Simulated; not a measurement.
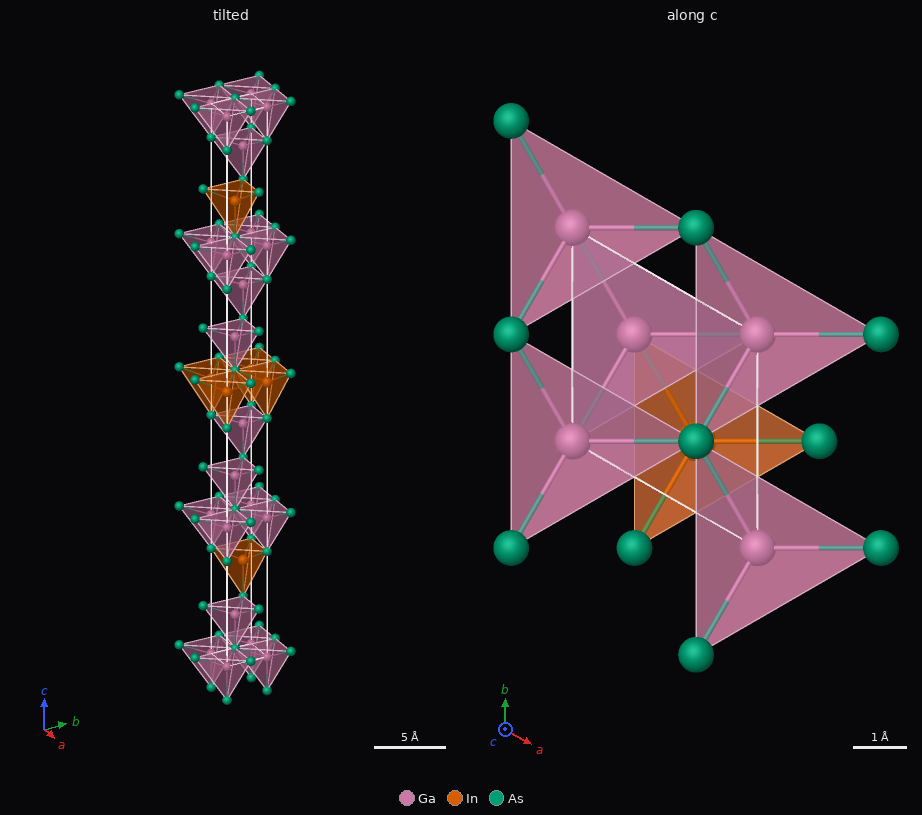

An orthographic polyhedral view of the structure, slightly off an axis and along the c axis. The wireframe shows the conventional unit cell. A few atoms beyond the faces are included.

InGa₃As₄, space group R3m (No. 160), a = 4.09 Å, b = 4.09 Å, c = 40.14 Å, α = 90.00°, β = 90.00°, γ = 120.00°.

Setup: difference of finished runs, DFT, r2SCAN, plane waves, PAW; an energy cutoff of 500 eV.

What is the electronic character?

Answer. A semiconductor at this level, with a gap of 0.38 eV.

The structure was taken from a structure type filled with these elements by a generator (whether the compound takes this form wasn't checked). Earlier steps of the study may have refined or changed the cell and positions. A calculation with the program used it as input.
